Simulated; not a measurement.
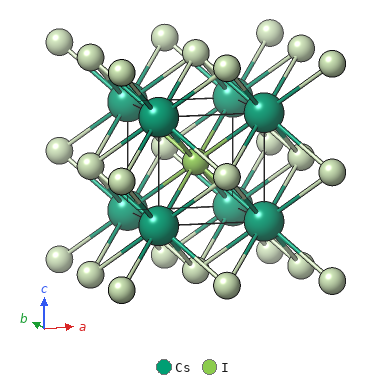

We look at a ball-and-stick model of the crystal slightly off an axis. The parallelepiped is the conventional unit cell. Bonds that leave the box are completed with the atoms at their other ends, in fainter colours.

CsI, caesium chloride (CsCl, B2) type, space group Pm-3m (No. 221), a = 4.608 Å, b = 4.608 Å, c = 4.608 Å, α = 90.00°, β = 90.00°, γ = 90.00°. Starting structure: a structure type filled with these elements by a generator (whether the compound takes this form wasn't checked). Earlier steps of the study may have refined or changed the cell and positions. An electronic-structure calculation with the program was run on it.

This one geometry was computed with an electronic-structure code (DFT, plane waves, PAW) at five levels of theory: PBE, r2SCAN, PBE0, PBE with spin-orbit coupling and HSE06. It was relaxed beforehand with r2SCAN.

Question: How does the band gap change with the level of theory?

Answer: PBE with spin-orbit coupling: a gap of 3.56 eV, direct; PBE: a gap of 3.80 eV, indirect; r2SCAN: a gap of 4.52 eV, indirect; HSE06: a gap of 4.79 eV, indirect; PBE0: a gap of 5.48 eV, indirect.

Question: Collect the results in a table.

Answer:
| level | cutoff (eV) | k-mesh of the run's cell | gap (eV) | pressure (GPa) |
| --- | --- | --- | --- | --- |
| PBE | 420 | 6×6×6 | 3.80 | 0.4 |
| r2SCAN | 500 | 6×6×6 | 4.52 | 0.0 |
| PBE0 | 420 | 4×4×4 | 5.48 | 0.2 |
| PBE with spin-orbit coupling | 420 | 6×6×6 | 3.56 | 0.4 |
| HSE06 | 420 | 4×4×4 | 4.79 | 0.2 |

Gaps are taken on the k-mesh, the band path or extra points of each run.

Cost: 5 timed runs behind this (inputs of 2 atoms) took 2 to 34 s of wall time each (median 8.1 s), on 2 threads (processor not recorded). For example: PBE band structure, 2 s; r2SCAN single point, 3.3 s; PBE0 single point, 34 s; HSE06 single point, 34 s. This isn't a like-for-like benchmark. The program was a development build.
